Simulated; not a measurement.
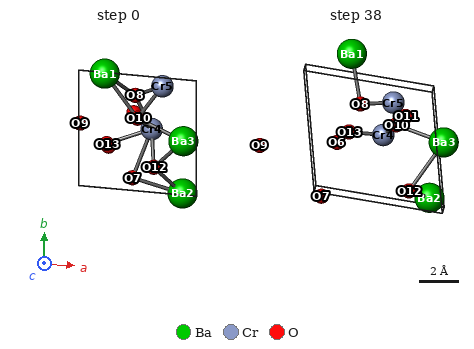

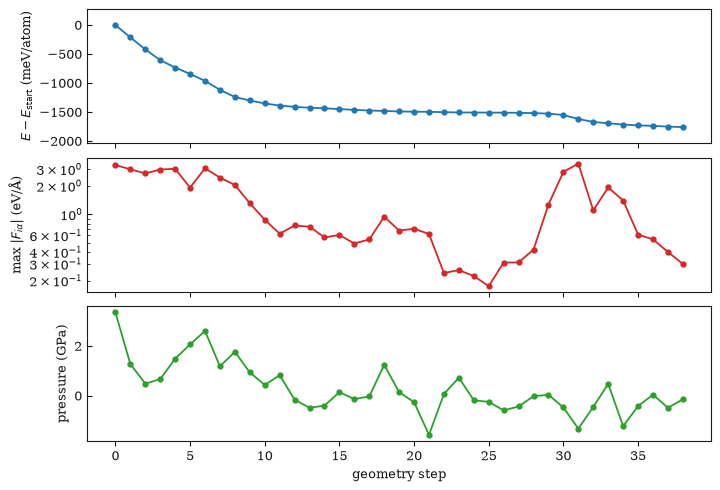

First and last geometry of a relaxation of an amorphous cell of composition Ba$_{3}$Cr$_{2}$O$_{8}$, with the history of the run. The picture is a ball-and-stick view of the cell of the calculation, seen along the c axis.

The start is a amorphous structure.

All numbers below come from an electronic-structure code, DFT, PAW plane waves, PBE. (plane-wave cutoff 420 eV; k-point mesh 3 × 3 × 3; occupations fermi dirac; smearing width 0.1 eV; mesh shifted by (0, 0.5, 0); collinear spin; cell and atoms relaxed; at most 40 steps)

Q: What do the curves and the structures tell?

A: The relaxation stopped without meeting its thresholds, so the last structure isn't shown to be converged. The largest moves relative to the cell, 3.02 Å, are those of O7 and O9. O9 goes along [−3 −2 −1]. Largest moves by element: O 3.02 Å, Ba 1.53 Å, Cr 0.74 Å. Cell: a 6.093 → 6.712 Å (+10.2 %), b 6.057 → 6.320 Å (+4.3 %), c 5.742 → 5.574 Å (−2.9 %), α 79.6° → 86.6°, β 88.8° → 89.9°, γ 94.9° → 104.3°. Volume +10.2 %. Near-neighbour distances that change, for instance: Ba1–O9 6.835 → 3.100 Å, Ba2–O7 2.747 → 5.910 Å, O9–O13 1.742 → 4.698 Å, Ba3–O7 5.215 → 2.374 Å. New near contacts form: Ba1–O10 (another periodic image) (4.05 → 3.27 Å), Ba1–O9 (5.87 → 3.06 Å), Ba1–O9 (6.83 → 3.10 Å), Ba2–O12 (4.49 → 3.18 Å). Near contacts open: Ba1–O10 (2.93 → 4.63 Å), Ba1–O11 (2.72 → 4.61 Å), Ba2–O7 (2.75 → 5.91 Å), Ba2–O8 (2.72 → 4.34 Å). Bond angles that change, for instance: Ba3–O12–Cr5 87.3° → 153.6°, O11–Cr4–O13 67.0° → 133.0°, O8–Ba1–O13 78.5° → 137.2°. After 38 geometry steps the energy has fallen by 1758 meV per atom. Largest force component: 3.3 eV/Å at the start, 0.3 eV/Å at the end. The pressure goes from 3.35 to −0.14 GPa. Cost: 16 min on 2 threads of Intel(R) Xeon(R) 6975P-C (Granite Rapids), on a shared host, peak memory 0.8 GiB.

Limits of the set-up: the periodic images lie only 5.7 Å apart, so the values are limited by the cell's size.
